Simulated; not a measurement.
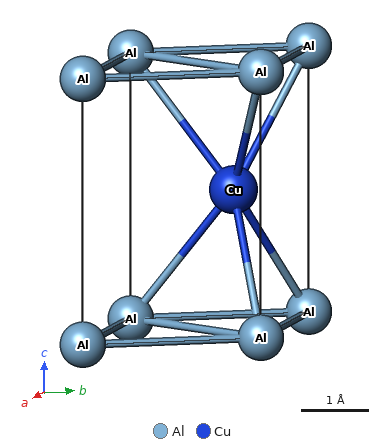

An orthographic ball-and-stick view of the structure, slightly off an axis. The edges of the conventional unit cell are marked. Cell: a = 2.79 Å, b = 2.79 Å, c = 4.07 Å, α = 90.00°, β = 90.00°, γ = 120.00°.

The initial geometry was a structure type filled with these elements by a generator (whether the compound takes this form wasn't checked). Earlier steps of the study may have refined or changed the cell and positions. A calculation with the program used it as input.

> Notes on the structure:

The material is AlCu. The space group is P-6m2 (No. 187); the lattice is primitive hexagonal. Content of the cell: 1 Al, 1 Cu (Z = 1). The neighbours of Al are six Al and six Cu in a distorted anticuboctahedral arrangement (about 2.8 Å to Al, 2.6 Å to Cu). Cu is coordinated by six Al and six Cu in a distorted anticuboctahedral arrangement (about 2.6 Å to Al, 2.8 Å to Cu). The bonds build a three-dimensional framework.

Level of theory and settings: unnamed code, DFT PBE, scalar-relativistic, plane waves, PAW, an energy cutoff of 420 eV, a 24×24×14 sampling of the Brillouin zone, Gaussian smearing of 0.1 eV, no spin polarisation.

> Metal or not?

A metal: bands cross the Fermi level.

> List the Bader charges.

Al +0.80 e; Cu -0.80 e.

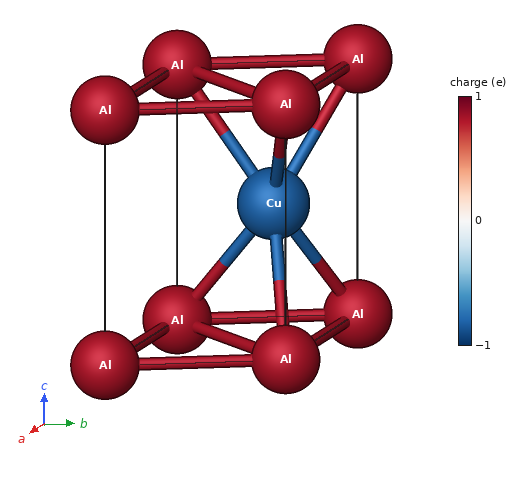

The atoms coloured by those charges. The run's cell of 2 atoms is drawn.

> Is the structure in equilibrium?

Yes. All forces vanish to within 0.01 eV/Å. The pressure is 0.0 GPa, close to zero.

Run time: the PBE single point behind this (2 atoms in its input) took 52 s of wall time on one thread of Arm Neoverse V2, with a peak memory of 0.5 GiB. Launch command: `dft run input.yaml --threads 1 --pin off --max-ram 3072MiB --backend cpu --events-out ev --progress --plain --runs-dir out`. The host was shared, and the program was a development build.
